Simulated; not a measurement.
Input of the run:

```
crystal:
  lattice:
    - [0.0, 2.108515235, 2.108515235]
    - [2.108515235, 0.0, 2.108515235]
    - [2.108515235, 2.108515235, 0.0]
  atoms:
    - { symbol: Ga, position: [0.0, 0.0, 0.0] }
    - { symbol: "N", position: [0.5, 0.5, 0.5] }
kpoints:
  mp_grid: { grid: [6, 6, 6] }
hamiltonian:
  xc: hse06
scf:
  occupations: { method: fixed }
  n_extra_bands: 4
output:
  forces: true
  stress: true
  eigenvalues: true
  write_density: true
  write_potential: true
  elf: true
  volumetric_format: npy
```

Run as:
```bash
dft run input.yaml --threads 4 --pin off --max-ram 3686MiB --backend cpu --events-out ev --progress --plain --runs-dir out
```

What does the calculation give for the electronic structure?

There is a gap; over the k points computed it is 1.90 eV (indirect; the smallest direct gap is 4.15 eV). Within the window shown, the tallest peak of the filled states lies 2.7 eV under the valence-band top, at about 1.7 states per eV and cell.

The k mesh is coarse, so the curve is spiky and fine features aren't converged.

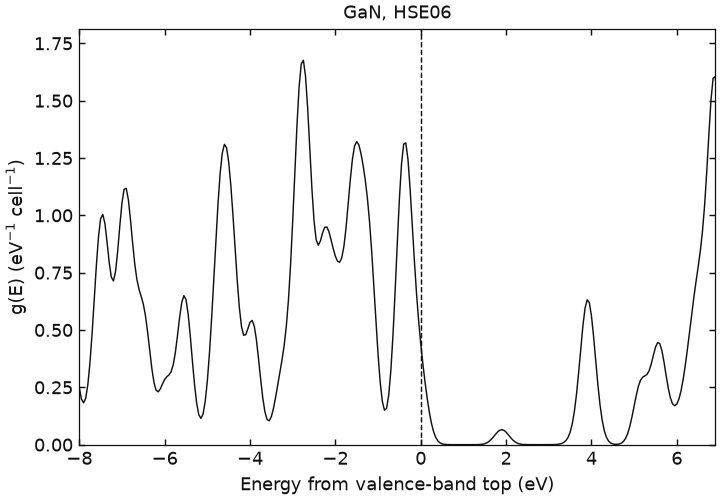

Density of states. Energies are counted from the top of the valence band. The curve is built from the levels of the k mesh with Gaussians 0.4 eV wide, which also blur the band edges.

Timing: the HSE06 single point behind this (2 atoms in its input) took 8.7 s of wall time on 4 threads of Arm Neoverse N1. The host was shared with other jobs. The program was a development build.
